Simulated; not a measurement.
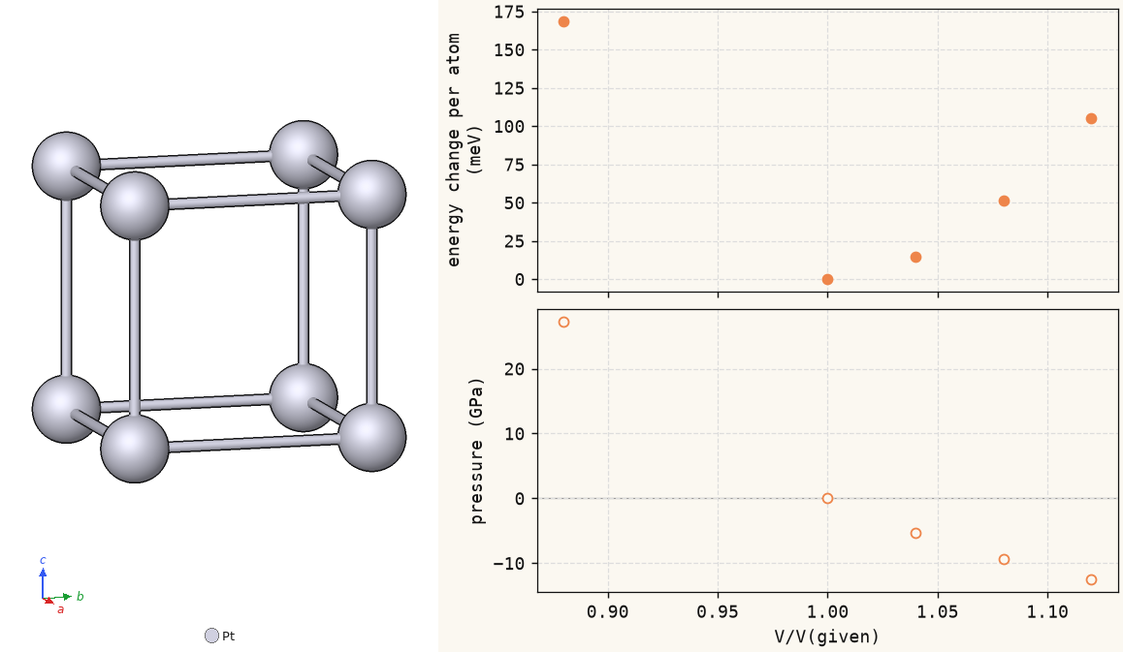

The plot gives the computed energy change per atom and pressure against V/V(given) for Pt, space group Pm-3m (No. 221). The conventional cell is drawn beside the plot.

The given structure:
```
Pt
1.0
     2.67805    0.00000    0.00000
     0.00000    2.67805    0.00000
     0.00000    0.00000    2.67805
Pt
1
Cartesian
  0.0000 0.0000 0.0000
```

Computed with an electronic-structure code: plane-wave DFT, scalar-relativistic PAW made under PBE with cores redone for the functional, no dispersion; the given relaxed cell is scaled uniformly, energy at zero smearing counts from the unscaled cell, pressure at the given Fermi-Dirac smearing is positive in compression. Level: BLYP, no spin polarisation.

```
       setting     value
   wave cutoff    420 eV
smearing width    0.1 eV
        k mesh  13×13×13
```

V(given) is 19.21 Å³/atom.

The points at V/V(given) 0.92 and 0.96 are left out of the plot. What values does the calculation give there?

```json
{"V/V(given)": "0.92", "energy change per atom (meV)": "68", "pressure (GPa)": "15.85"}
{"V/V(given)": "0.96", "energy change per atom (meV)": "15", "pressure (GPa)": "6.97"}
```

Timing: 7 timed runs behind this (BLYP equation of state) needed 0.79 to 22 s of wall time each (median 1.2 s), on 2 threads of Intel Xeon Platinum 8488C (Sapphire Rapids). The hosts were shared, so the times are rough. The program was a development build.
